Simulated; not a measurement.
## Band-structure calculation, with input and output: MgI$_{2}$ (part 2 of 2)

The same run, continued: MgI$_{2}$ (3 atoms in the cell); DFT, HSE06, plane waves, PAW, no spin polarisation; cutoff 420 eV, 4×4×4 k-mesh, fixed occupations. The structure was built on a prototype by a generator. The geometry comes from this level: r2SCAN.

Geometry of the input (Å; fractional positions):
```
0.0000  3.7557  3.7557
3.7557  0.0000  3.7557
3.7557  3.7557  0.0000
Mg 0.0000  0.0000  0.0000
I  0.2500  0.2500  0.2500
I  0.7500  0.7500  0.7500
```

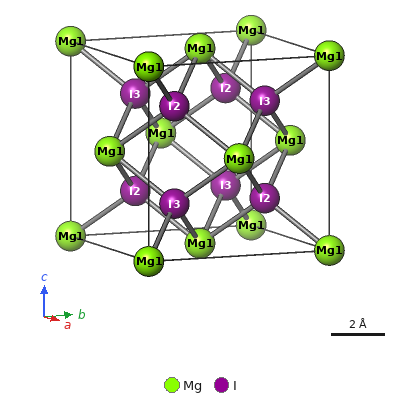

Figure 1. The structure as given in the input (ball-and-stick view of the cell 4 times as large as that of the calculation, set on its symmetry axes, seen slightly off an axis; atoms are numbered from 1 in the order of the input). An atom can appear more than once, as a periodic image.

## Output, continued
```
  k-point 1: bands = ["-77.2783", "-42.1736", "-42.1736", "-42.1736", "-41.6595", "-41.6595", "-41.6580", "-41.6579", "-41.6579", "-41.6572", "-41.6572", "-41.6572", "-41.6559", "-41.6559", "-8.5709", "-7.3306", "1.8967", "2.1553", "2.1553", "3.0220", "3.5143", "3.5143", "8.0088", "9.8693", "9.8693", "10.0060"]
  k-point 2: bands = ["-77.2783", "-42.1736", "-42.1736", "-42.1735", "-41.6577", "-41.6577", "-41.6577", "-41.6577", "-41.6576", "-41.6576", "-41.6576", "-41.6576", "-41.6575", "-41.6575", "-7.9714", "-7.9540", "1.6574", "2.5294", "2.5294", "2.5448", "2.8006", "2.8006", "8.7831", "11.2737", "11.2737", "12.0745"]
  k-point 7: bands = ["-77.2783", "-42.1736", "-42.1735", "-42.1735", "-41.6592", "-41.6592", "-41.6579", "-41.6578", "-41.6576", "-41.6576", "-41.6574", "-41.6574", "-41.6561", "-41.6561", "-7.9064", "-7.9064", "0.2202", "0.8327", "2.6175", "2.6175", "4.8763", "5.0307", "7.9837", "10.2217", "11.6329", "11.6329"]
```

## File bands.tsv
```
# k_distance	band_0	band_1	band_2	band_3	band_4	band_5	band_6	band_7	band_8	band_9	band_10	band_11	band_12	band_13	band_14	band_15	band_16	band_17	band_18	band_19	band_20	band_21	band_22	band_23	band_24	band_25
# fermi_ev = 5.239874
# lock_threshold_ev = 1e-6
# [0, 0, 0] at k_distance = 0.000000
# [0.5, 0, 0.5] at k_distance = 0.836482
# [0.625, 0.25, 0.625] at k_distance = 1.132223
# [0.375, 0.375, 0.75] at k_distance = 1.644462
# [0.5, 0.5, 0.5] at k_distance = 2.156700
# [0.5, 0.25, 0.75] at k_distance = 2.748182
# [0, 0.5, 0.5] at k_distance = 3.683397
# levels_relative_to = fermi_ev
# free_energy_ev = -16961.291873
# largest_residual_norms_ev = 8.511e-5 1.449e-4 1.311e-4 1.153e-4 2.852e-4 2.881e-4 4.152e-5 6.974e-5 7.553e-5 3.581e-5 4.812e-5 9.115e-5 3.353e-5 7.416e-5 2.843e-4 2.818e-4 9.359e-4 1.059e-3 1.077e-3 8.220e-4 8.226e-4 8.232e-4 8.487e-4 9.948e-4 1.020e-3 1.128e-3
0.000000	-82.518123	-47.413511	-47.413511	-47.413511	-46.900121	-46.900121	-46.897903	-46.897903	-46.897903	-46.896906	-46.896906	-46.896906	-46.895066	-46.895066	-14.055168	-12.301934	-3.215286	-3.215286	-3.215286	-1.203812	-1.203812	-1.203812	1.426856	3.919372	3.919372	3.919372
0.836482	-82.518130	-47.413465	-47.413465	-47.413345	-46.900177	-46.898381	-46.898049	-46.897543	-46.897543	-46.897393	-46.897393	-46.896948	-46.896554	-46.894984	-13.412333	-12.839976	-5.232908	-4.070742	-4.070742	-0.544108	-0.544108	0.000000	1.821332	5.008241	7.464585	7.490153
1.132223	-82.518131	-47.413471	-47.413430	-47.413381	-46.899404	-46.898646	-46.897867	-46.897533	-46.897466	-46.897465	-46.897429	-46.897129	-46.896348	-46.895721	-13.263755	-13.032023	-5.030469	-3.898526	-3.775330	-1.298122	-1.101714	-0.170218	2.540056	5.837141	6.167620	6.470159
1.644462	-82.518131	-47.413471	-47.413430	-47.413381	-46.899404	-46.898646	-46.897867	-46.897533	-46.897466	-46.897465	-46.897429	-46.897129	-46.896348	-46.895721	-13.263755	-13.032023	-5.030469	-3.898526	-3.775330	-1.298122	-1.101714	-0.170218	2.540056	5.837141	6.167620	6.470159
2.156700	-82.518129	-47.413487	-47.413487	-47.413364	-46.897611	-46.897611	-46.897540	-46.897540	-46.897512	-46.897464	-46.897447	-46.897447	-46.897356	-46.897356	-13.211264	-13.193904	-3.582481	-2.710503	-2.710503	-2.695077	-2.439312	-2.439312	3.543187	6.033791	6.033791	6.834612
2.748182	-82.518132	-47.413463	-47.413407	-47.413407	-46.899052	-46.899052	-46.897806	-46.897658	-46.897482	-46.897482	-46.897276	-46.897263	-46.896019	-46.896019	-13.146231	-13.146231	-5.019655	-4.407208	-2.622330	-2.622330	-0.363569	-0.209125	2.743861	4.981842	6.393028	6.393028
3.683397	-82.518130	-47.413465	-47.413465	-47.413345	-46.900177	-46.898381	-46.898049	-46.897543	-46.897543	-46.897393	-46.897393	-46.896948	-46.896554	-46.894984	-13.412333	-12.839976	-5.232908	-4.070742	-4.070742	-0.544108	-0.544108	0.000000	1.821332	5.008241	7.464585	7.490153
```

## File rho_z.tsv
```
# z_ang	rho[e/angstrom^3]
# format = dft-planar-average/11
# lattice	0.000000000	3.755720582	3.755720582
# lattice	3.755720582	0.000000000	3.755720582
# lattice	3.755720582	3.755720582	0.000000000
# sites	3
# site	12	0.000000000	0.000000000	0.000000000
# site	53	1.877860291	1.877860291	1.877860291
# site	53	5.633580874	5.633580874	5.633580874
0.000000	6.648765e-1
0.147539	6.134711e-1
0.295077	4.897737e-1
0.442616	3.638696e-1
0.590155	3.047715e-1
0.737693	3.414528e-1
0.885232	4.473412e-1
1.032770	5.688759e-1
1.180309	6.596025e-1
1.327848	6.912436e-1
1.475386	6.542831e-1
1.622925	5.574426e-1
1.770464	4.272083e-1
1.918002	3.012795e-1
2.065541	2.122545e-1
2.213080	1.664549e-1
2.360618	1.452202e-1
2.508157	1.334459e-1
2.655695	1.292853e-1
2.803234	1.334459e-1
2.950773	1.452202e-1
3.098311	1.664549e-1
3.245850	2.122545e-1
3.393389	3.012795e-1
3.540927	4.272083e-1
3.688466	5.574426e-1
3.836005	6.542831e-1
3.983543	6.912436e-1
4.131082	6.596025e-1
4.278621	5.688759e-1
4.426159	4.473412e-1
4.573698	3.414528e-1
4.721236	3.047715e-1
4.868775	3.638696e-1
5.016314	4.897737e-1
5.163852	6.134711e-1
```

## File v_z.tsv
```
# z_ang	v_es[eV]	v_tot[eV]
# format = dft-planar-average/11
# xc	hse06
# density_cutoff_ev	1680
# datasets	Mg=:simpson_from_first_knot:soft:fock:shift=0	I=:simpson_from_first_knot:soft:fock:shift=0
# lattice	0.000000000	3.755720582	3.755720582
# lattice	3.755720582	0.000000000	3.755720582
# lattice	3.755720582	3.755720582	0.000000000
# sites	3
# site	12	0.000000000	0.000000000	0.000000000
# site	53	1.877860291	1.877860291	1.877860291
# site	53	5.633580874	5.633580874	5.633580874
0.000000	1.922804e0	-5.507776e0
0.147539	1.949567e0	-5.474422e0
0.295077	2.099935e0	-5.292792e0
0.442616	2.461668e0	-4.887046e0
0.590155	3.017460e0	-4.271709e0
0.737693	3.675089e0	-3.539484e0
0.885232	4.339224e0	-2.810273e0
1.032770	4.953857e0	-2.126266e0
1.180309	5.482847e0	-1.564245e0
1.327848	5.879782e0	-1.143722e0
1.475386	6.112596e0	-8.054966e-1
1.622925	6.218004e0	-5.649127e-1
1.770464	6.289382e0	-3.471224e-1
1.918002	6.426657e0	-3.390448e-2
2.065541	6.698654e0	4.022160e-1
2.213080	7.118894e0	9.696281e-1
2.360618	7.626355e0	1.581444e0
2.508157	8.075461e0	2.086018e0
2.655695	8.262271e0	2.295533e0
2.803234	8.075461e0	2.086018e0
2.950773	7.626355e0	1.581444e0
3.098311	7.118894e0	9.696281e-1
3.245850	6.698654e0	4.022160e-1
3.393389	6.426657e0	-3.390448e-2
3.540927	6.289382e0	-3.471224e-1
3.688466	6.218004e0	-5.649127e-1
3.836005	6.112596e0	-8.054966e-1
3.983543	5.879782e0	-1.143722e0
4.131082	5.482847e0	-1.564245e0
4.278621	4.953857e0	-2.126266e0
4.426159	4.339224e0	-2.810273e0
4.573698	3.675089e0	-3.539484e0
4.721236	3.017460e0	-4.271709e0
4.868775	2.461668e0	-4.887046e0
5.016314	2.099935e0	-5.292792e0
5.163852	1.949567e0	-5.474422e0
```

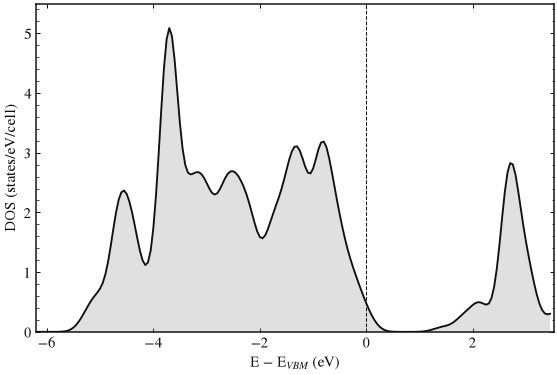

Figure 2. Density of states (the curve is built from the levels of the k mesh with Gaussians 0.4 eV wide, which also blur the band edges), with energies from the valence-band top. There is a gap of 1.43 eV on the k-point mesh. Small ripples come from the finite k-point mesh.

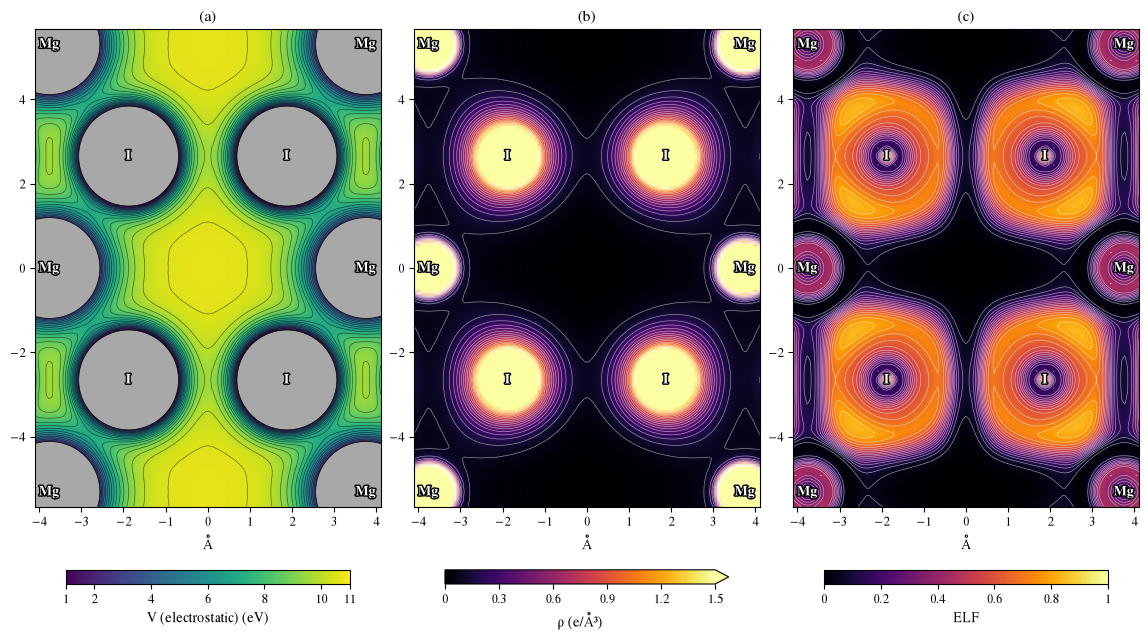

Figure 3. (a) electrostatic potential energy of an electron; (b) valence pseudo-density; (c) ELF on the (110) plane of the conventional cell. Grey discs, where drawn, cover atomic cores. Atoms in the plane: Mg and I. Mg–I (3.25 Å): the density is about 0.16 e/Å³ at the midpoint, with its minimum of 0.08 e/Å³ about 1.1 Å from Mg; the ELF is about 0.75 at the midpoint (ionic bonding with no shared pair). Away from the nuclei the density in this plane falls to 0.002 e/Å³ at its lowest. Outside the cores the potential energy rises away from the atoms and is highest about 3.1 Å from the nearest atoms; outside the discs it spans about 9 eV, and its zero is arbitrary. The plotted fields are those of the smooth pseudo-waves, so they aren't physical inside the PAW spheres.

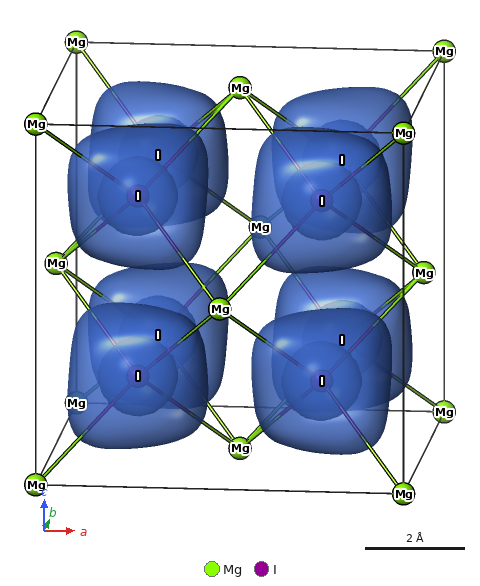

Figure 4. Isosurface of the ELF at 0.6 (blue), seen at an oblique angle. Core shells and regions of very low density are left out. Sticks mark near contacts. The outline is the cell set on symmetry axes. Profiles from the grid: Mg–I (3.25 Å): the ELF is about 0.75 at the midpoint (a largely ionic contact).

Timing: the HSE06 single point behind this (3 atoms in its input) took 48 s on 2 threads of Arm Neoverse V2, with a peak memory of 1.2 GiB. Launch command: `dft run input.yaml --threads 2 --pin off --max-ram 2211MiB --backend cpu --events-out ev --progress --plain --runs-dir out`. The host was shared with other jobs. The program was a development build.
